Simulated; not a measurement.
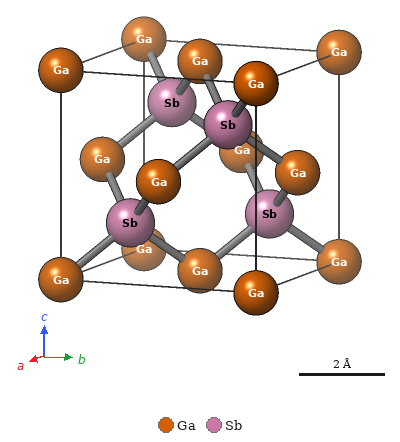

The structure as given in the input (ball-and-stick view of the cell 4 times as large as that of the calculation, set on its symmetry axes, seen slightly off an axis). An atom can appear more than once, as a periodic image. Near neighbours in the periodic cell (some may lie outside the picture): Ga has 4 Sb at 2.17 Å; Sb has 4 Ga at 2.17 Å.

**Run report: GaSb, band-structure calculation**

- system: GaSb (F-43m, 2 atoms in the cell)
- method: DFT, PBEsol, PAW with the program's default frozen-core files, scalar-relativistic, no spin polarisation

Its volume is 0.55 times that of the source entry. It belongs to a series of runs on one base structure; here: volume scaled by 0.55, PAW files.

Log:
```
Engine: dft, aarch64-unknown-linux-gnu
Pseudopotentials: kind: paw
Pseudopotential: Ga, paw, valence charge 13, recommended cutoff 420 eV (normal), Ga.paw
Pseudopotential: Sb, paw, valence charge 15, recommended cutoff 420 eV (normal), Sb.paw
Functional definition: PBEsol
  exchange = pbesol_x
  correlation = pbesol_c
Crystal: 2 atoms, lattice volume = 31.384 Å³
Basis set: ecut = 420 eV, 609 PW (Γ), exchange–correlation on 48×48×48 points (8 copies of the dense FFT grid, shifted against one another)
Bands: 18, of which v1, the nominal top of the filled ones, is band 14 counted from 1 (13 counted from 0)
Symmetry: 24 space group operations
Space group: F-43m (ITA 216), of the structure as read, at distance tolerance 3.2e-5 Å
k-points: 56 of 1331 (time reversal used)
Non-local potential: Ga, projectors of the file, l = 0: 2, l = 1: 2, l = 2: 3, l = 3: 1
Non-local potential: Sb, projectors of the file, l = 0: 2, l = 1: 2, l = 2: 2, l = 3: 2
PAW form: soft (Blöchl's): semilocal exchange-correlation on the pseudo side does not see the compensation charge
PAW frozen core: Ga, regenerated for the run's functional, and the local potential with it (the file was generated under x = pbe(κ = 0.804, μ = 0.2195149727645171), c = pbe(β = 0.06672455060314922))
PAW frozen core: Sb, regenerated for the run's functional, and the local potential with it (the file was generated under x = pbe(κ = 0.804, μ = 0.2195149727645171), c = pbe(β = 0.06672455060314922))
PAW one-centre angular grid: Ga, 590 points (default); XC on 64 Gauss nodes
PAW one-centre angular grid: Sb, 590 points (default); XC on 64 Gauss nodes
Initial density: superposition of atomic densities (neutral atoms: chi_scale 0, normalization atom), corrected by the library's trained network
Initial wavefunctions: pseudopotential atomic-orbital guess
Functional: x = pbesol(κ = 0.804, μ = 0.12345679012345678), c = pbesol(β = 0.046)
SCF iter   1: F=—  HF=-10145.910044 eV  |F-HF|=—  |Δ(HF+E_count)|=         —  Δρ=5.11e-3  dr2=6.71e-3  ethr=1.77e-3  ⟨swp⟩=5.8  Hψ=4968  notcnv=0
preconditioner: auto → none  [insulator: Δε(μ)=0.118 eV  Ē_g=24.285 eV  σ=0.050 eV  W_gap=0.53  n_scr=14 (ndim 8)  ℏωp=35.1 eV  f_vac=0.000  D(μ)=0.31/eV (n_scr^D=0)  ε∞_Penn≈3.1]
SCF iter   2: F=—  HF=-10145.905889 eV  |F-HF|=—  |Δ(HF+E_count)|=   4.15e-3  Δρ=1.07e-3  dr2=1.40e-4  ethr=2.40e-5  ⟨swp⟩=2.0  Hψ=2461  notcnv=0
SCF iter   3: F=—  HF=-10145.905938 eV  |F-HF|=—  |Δ(HF+E_count)|=   4.84e-5  Δρ=5.05e-4  dr2=3.14e-5  ethr=4.98e-7  ⟨swp⟩=2.0  Hψ=1321  notcnv=0
SCF iter   4: F=—  HF=-10145.905957 eV  |F-HF|=—  |Δ(HF+E_count)|=   1.96e-5  Δρ=1.90e-4  dr2=6.01e-6  ethr=1.12e-7  ⟨swp⟩=2.0  Hψ=1511  notcnv=0
SCF iter   5: F=—  HF=-10145.905954 eV  |F-HF|=—  |Δ(HF+E_count)|=   2.68e-6  Δρ=3.16e-5  dr2=1.11e-7  ethr=2.15e-8  ⟨swp⟩=2.0  Hψ=1508  notcnv=0
SCF iter   6: F=-10145.905955 eV  HF=-10145.905955 eV  |F-HF|=1.19e-9  |Δ(HF+E_count)|=   6.85e-8  Δρ=3.72e-6  dr2=1.57e-9  ethr=3.57e-10  ⟨swp⟩=9.0  Hψ=6822  notcnv=0
SCF 1 converged in 6 iterations: F = -10145.905955 eV  dr2 = 1.57e-9
  greatest PAW one-centre occupation: 0.998 electrons in one spin orbital (limit 2), on the Sb atom at site 1 (counted from 0), in its partial waves of l = 2
NSCF: frozen V_eff on 57 k-points
SCF converged after 6 iterations
Free energy (F): -10145.905955 eV
Harris-Foulkes:  -10145.905955 eV  (|F-HF|=1.19e-9)
Internal energy: -10145.903396 eV  (E = F + TS)
E sigma→0 (E₀):  -10145.904675 eV
Entropy (-TS):   -0.002559 eV (-1.279 meV/atom)
Fermi energy:    18.083007 eV
--- Per-component energies (eV) ---
  E_band       = -32.370149
  E_kinetic    = 348.054271
  E_local      = -3048.297262  (includes V_loc(G=0)·N_el)
  E_nonlocal   = 791.663602
  E_hartree    = 1472.050100
  E_xc         = -218.324993
  E_vxc        = -170.572077  (∫ρ·V_xc dr)
  E_paw        = -6445.018917  (= ΣΔE_a)
  E_vpaw       = -897.316843  (= ΣTr[D̂ρ^β])
  E_aug_tail   = -0.000141  (compensation charges beyond the density's cutoff)
  E_ewald      = -3047.224892
  E_core_change = 1.194835  (= ΣΔE_core)
  E_smearing   = -0.002559  (= −TS)
  E_closure    = 0.000000  (closes the sum)
  Σ components = -10145.905955   (vs F -10145.905955, Δ=0.00e0)
--- Forces (eV/Å), atoms counted from 1 ---
  atom   1  Ga     0.00000000    -0.00000000     0.00000000
  atom   2  Sb    -0.00000000     0.00000000     0.00000000
  max |Σ_I F_I| component: 1.47e-17 eV/Å
--- Stress (GPa, compression-positive) ---
      120.962077       0.000000       0.000000
        0.000000     120.962077       0.000000
        0.000000       0.000000     120.962077
  P = ⅓ Tr σ = 120.9621 GPa (1209.621 kbar)
--- Band table (eV; the first three rows and the last of 56) ---
  k-point 0: bands = ["-12.4958", "-12.4958", "-12.4958", "-12.3484", "-12.3484", "0.6601", "0.6601", "0.6601", "0.9076", "0.9076", "0.9154", "18.6100", "18.6100", "18.6100", "20.7162", "20.7162", "20.7162", "23.0771"]
  k-point 1: bands = ["-12.4957", "-12.4935", "-12.4935", "-12.3476", "-12.3476", "0.5933", "0.6665", "0.6665", "0.9055", "0.9055", "1.1291", "16.8261", "18.1502", "18.1502", "21.1231", "21.2434", "21.2434", "23.8383"]
  k-point 2: bands = ["-12.4954", "-12.4877", "-12.4877", "-12.3452", "-12.3452", "0.5174", "0.6832", "0.6832", "0.9006", "0.9006", "1.6469", "14.1904", "17.3865", "17.3865", "20.9707", "22.0200", "22.0200", "24.7961"]
  k-point 55: bands = ["-12.4924", "-12.4781", "-12.4372", "-12.3553", "-12.3192", "0.3913", "0.7396", "0.8013", "0.8591", "0.8962", "6.7212", "8.3680", "10.8432", "12.0324", "21.5218", "23.3022", "24.3924", "24.5247"]
--- Löwdin populations: 2 sites ---
  site symbol       q [e]
     0     Ga     13.5619
     1     Sb     14.3730
  spilling = 0.002329 (of n_electrons = 28.000000)
```

File populations.tsv:
```
# site	symbol	l	j	q
# orbitals = lowdin
# n_electrons = 28.000000
# spilling = 0.002329
0	Ga	0_4S	-	1.026804
0	Ga	1_4P	-	2.580936
0	Ga	2_3D	-	9.954111
1	Sb	0_5S	-	1.093657
1	Sb	1_5P	-	3.307110
1	Sb	2_4D	-	9.972183
```

File v_z.tsv:
```
# z_ang	v_es[eV]	v_tot[eV]
# format = dft-planar-average/11
# xc	pbesol
# density_cutoff_ev	1680
# datasets	Ga=:simpson_from_first_knot:soft:shift=-1252651	Sb=:simpson_from_first_knot:soft:shift=-1269804
# lattice	0.000000000	2.503556158	2.503556158
# lattice	2.503556158	0.000000000	2.503556158
# lattice	2.503556158	2.503556158	0.000000000
# sites	2
# site	31	0.000000000	0.000000000	0.000000000
# site	51	1.251778079	1.251778079	1.251778079
0.000000	5.260216e0	-8.046566e0
0.147523	4.064640e0	-9.689041e0
0.295047	3.309063e0	-1.078948e1
0.442570	3.019015e0	-1.128013e1
0.590094	3.183248e0	-1.114528e1
0.737617	3.779287e0	-1.040874e1
0.885141	4.749209e0	-9.153741e0
1.032664	5.946316e0	-7.538179e0
1.180188	7.160627e0	-5.769755e0
1.327711	8.307821e0	-3.956956e0
1.475235	9.505759e0	-2.029530e0
1.622758	1.084536e1	3.122503e-2
1.770282	1.230917e1	2.113099e0
1.917805	1.378052e1	4.039686e0
2.065328	1.503040e1	5.582990e0
2.212852	1.580339e1	6.503572e0
2.360375	1.591038e1	6.613805e0
2.507899	1.532429e1	5.888060e0
2.655422	1.425025e1	4.522435e0
2.802946	1.295137e1	2.754674e0
2.950469	1.157795e1	7.584575e-1
3.097993	1.010596e1	-1.401791e0
3.245516	8.479849e0	-3.698152e0
3.393040	6.795084e0	-5.987181e0
```

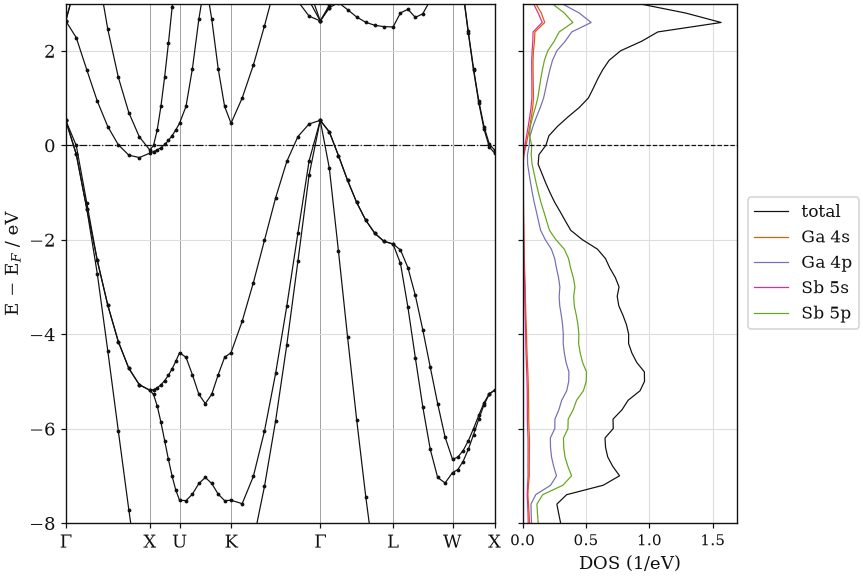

Band structure along Γ–X–U–K–Γ–L–W–X and density of states (projected on Löwdin-orthogonalised atomic shells), with energies from the Fermi level. Bands cross the Fermi level: a metal at this level of theory.

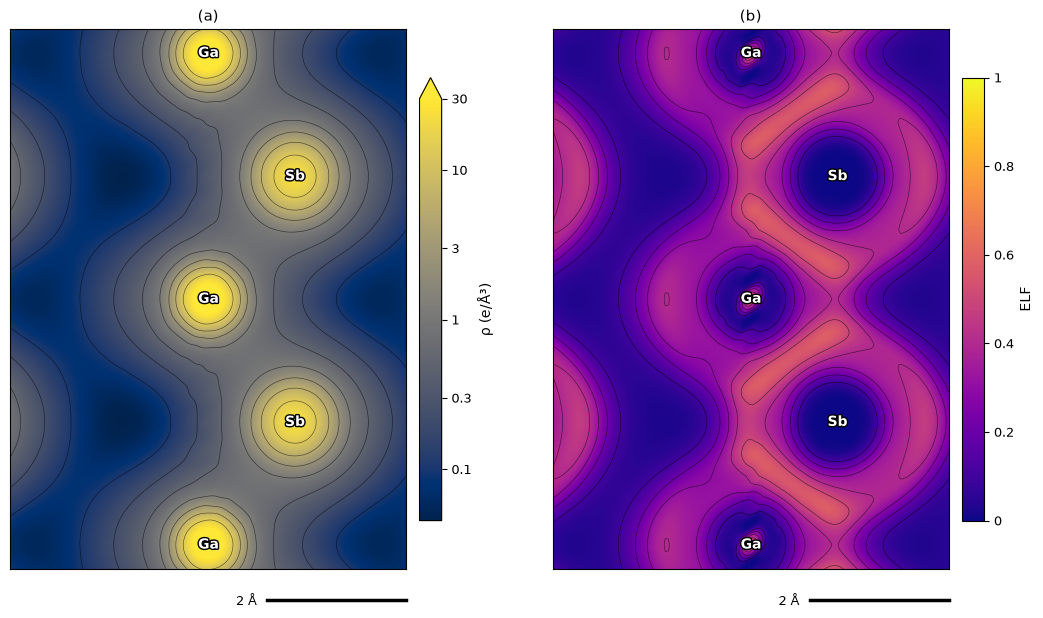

(a) valence pseudo-density; (b) electron localisation function on the (110) plane of the conventional cell. The section cuts through Ga and Sb sites. Ga–Sb (2.17 Å): the density is about 0.84 e/Å³ at the midpoint; the ELF is about 0.55 at the midpoint, as expected for metallic bonding. Away from the nuclei the density in this plane falls to 0.05 e/Å³ at its lowest. The strong features right at Ga lie inside the PAW spheres (semicore, d or f shells) and say nothing about bonding. In a PAW calculation such maps are meaningful between the atoms, not at the nuclei.

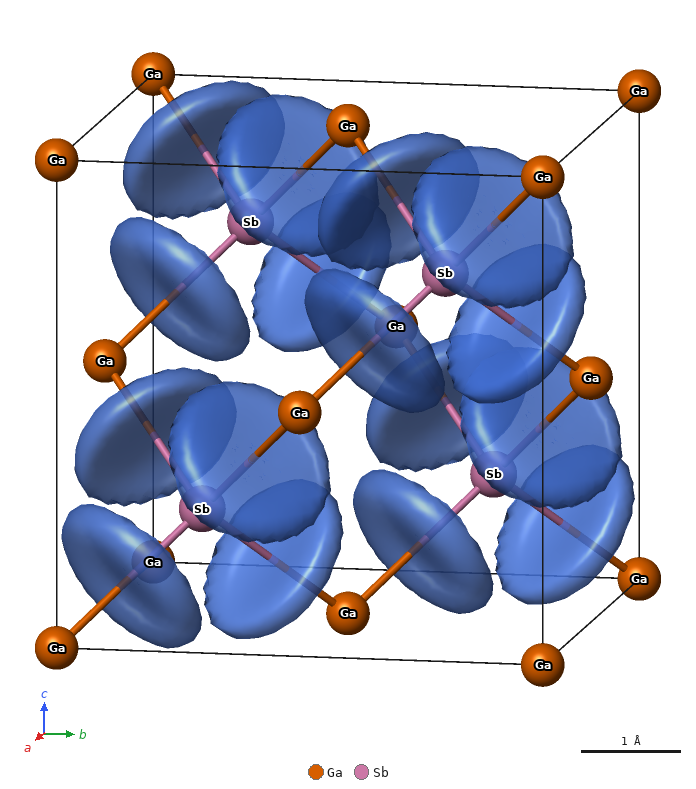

Isosurface of the ELF at 0.5 (blue), seen slightly off an axis. Only the valence region is drawn (cores and ρ < 0.01 e/Å³ removed). Sticks mark near contacts. The outline is the cell set on symmetry axes. The ELF exceeds this value in 16 regions between bonded Ga–Sb atoms (shared pairs), counted in one cell of 8 atoms. Along the contacts the grid gives the following. Ga–Sb (2.17 Å): the ELF is about 0.55 at the midpoint, which marks nearly free electrons, as in a simple metal.

The run was set up as follows.

Input:
```yaml
crystal:
  lattice:
    - [0.0, 2.503556158, 2.503556158]
    - [2.503556158, 0.0, 2.503556158]
    - [2.503556158, 2.503556158, 0.0]
  atoms:
    - { symbol: Ga, position: [0.0, 0.0, 0.0] }
    - { symbol: Sb, position: [0.25, 0.25, 0.25] }
kpoints:
  mp_grid: { grid: [11, 11, 11] }
  band_path:
    path:
      - [0.0, 0.0, 0.0]
      - [-0.5, -0.5, 0.0]
      - [-0.375, -0.375, 0.25]
      - [-0.375, 0.0, 0.375]
      - [0.0, 0.0, 0.0]
      - [0.0, 0.0, 0.5]
      - [-0.5, -0.25, 0.25]
      - [-0.5, -0.5, 0.0]
    npoints: 8
scf:
  occupations: { method: fermi_dirac, width: 0.05 }
hamiltonian:
  xc: pbesol
  pseudopotentials: { kind: paw }
output:
  forces: true
  stress: true
  eigenvalues: true
  populations: true
  dos: { projected: true, de: 0.2, e_range: [-14, 8] }
  write_density: true
  write_potential: true
  elf: true
  volumetric_format: npy
```

Launched with:
```bash
dft run input.yaml --threads 1 --pin off --max-ram 2048MiB --backend cpu --events-out ev --progress --plain --runs-dir out
```

Key numbers:

| quantity | value |
| --- | --- |
| outcome | converged |
| space group (tolerance 0.01 Å) | F-43m (216) |
| electrons treated | 28 |
| free energy | −10145.9060 eV |
| Fermi energy | 18.083 eV |
| pressure | 120.96 GPa |
| electronic character | metal |
| largest force (length of the vector) | under 0.001 eV/Å |
| hardware | 1 thread of Arm Neoverse V1, 112 GiB of memory available, shared host |
| wall time | 6.1 s |
| peak memory | 0.33 GiB |

The cell is under a pressure of 121 GPa at this level, so it is not at its volume of zero pressure.
